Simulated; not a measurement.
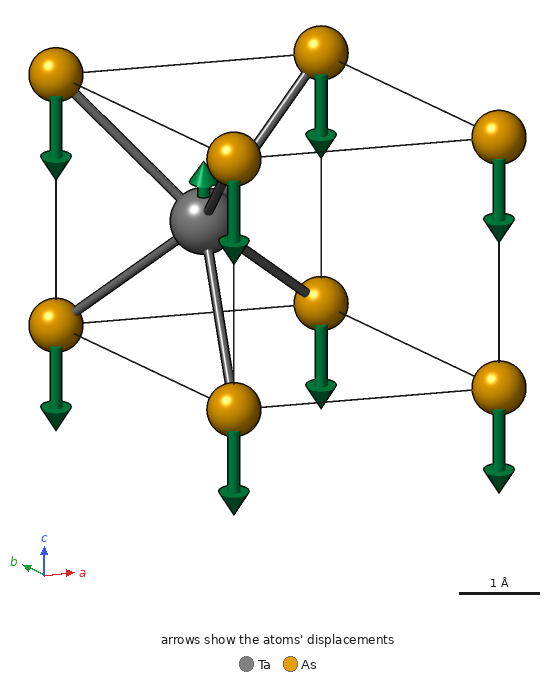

Normal modes of solid TaAs (a generated structure), space group P-6m2 (No. 187), at the zone centre. The optical levels lie at 238, 240 (×2) cm⁻¹. One mode is drawn. Displacements are drawn as green arrows; their common scale and sign are arbitrary. Style: ball-and-stick. Shown: the cell of the calculation, from a free direction.

Theory: DFT PBE, scalar-relativistic, plane waves, PAW. Set-up: plane-wave cutoff 420 eV; k-point mesh 18 × 18 × 16; occupations fermi dirac; smearing width 0.15 eV; no spin polarisation.

The frequencies depend somewhat on the k-mesh and the smearing.

Q: Which of these frequencies is the drawn mode's?

A: The level at 238 cm⁻¹. This is the A₂″ mode, the lowest optical level, infrared-active by symmetry. The As sublattice moves against the Ta sublattice, along c; the kinetic energy is shared as As 71 %, Ta 29 %. In this calculation the crystal has no gap, so free carriers would screen its infrared response.

The PBE phonon run behind this took 4.6 min of wall time on one thread of Arm Neoverse V2, with a peak memory of 1.4 GiB. Command: `dft run input.yaml --threads 1 --pin off --max-ram 2048MiB --backend cpu --events-out ev --progress --plain --runs-dir out`. The host was shared, so the time is rough. The program was a development build.
